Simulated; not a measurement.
```
CELL_PARAMETERS angstrom
3.31132 0.00000 0.00000
-1.65566 2.86769 0.00000
0.00000 0.00000 8.09435
ATOMIC_POSITIONS crystal
Si 0.00000 0.00000 0.00000
C 0.33333 0.66667 0.00000
C 0.66667 0.33333 0.00000
C 0.50000 0.00000 0.50000
C 0.50000 0.50000 0.50000
C 0.00000 0.50000 0.50000
```

Space group P6/mmm; a structure generated by program, which may or may not match a known phase.

Computed with DFT PBE, scalar-relativistic, plane waves, PAW.

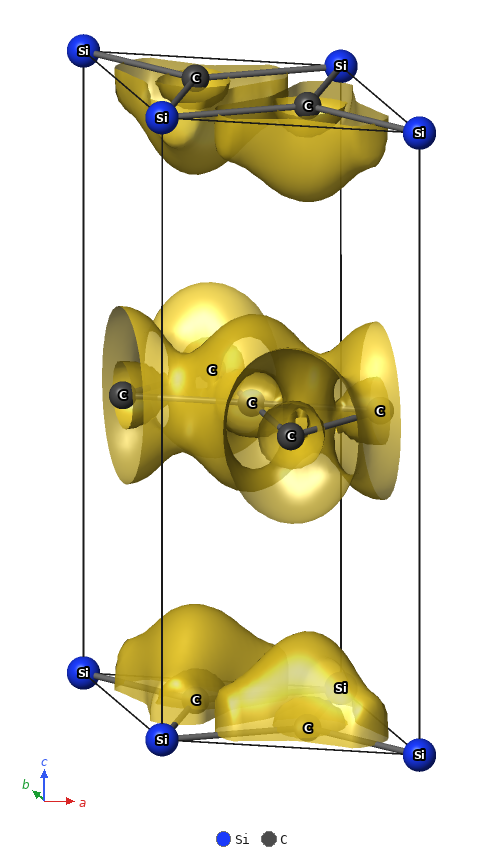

SiC$_{5}$. Isosurface of the ELF at 0.6 (yellow), seen slightly off an axis. Core shells and regions of very low density are left out. Sticks mark near contacts.

Q: Identify the bonds, lone pairs and shells in this picture.

A: The surface consists of two regions on C in which the atom's valence shell and bonds are merged and sheets that run through the cell in two directions, counted in one cell of 6 atoms. Regions shared between cells count once.

Values along some short contacts:
C–C (1.66 Å): the ELF peaks at about 0.75 between the atoms. Si–C (1.91 Å): the ELF peaks at about 0.80 between the atoms.

Q: Does the calculation make it a metal, or give it a gap?

A: It is metallic or semimetallic at this level of theory: no gap opens.

The PBE cell relaxation behind this (6 atoms in its input) took 91 s (wall time) on one thread of Intel Xeon at 2.7 GHz, with a peak memory of 0.43 GiB. Command: `dft run input.yaml --threads 1 --pin off --max-ram 2560MiB --backend cpu --events-out ev --progress --plain --runs-dir out`. The host was shared with other jobs. The program was a development build.
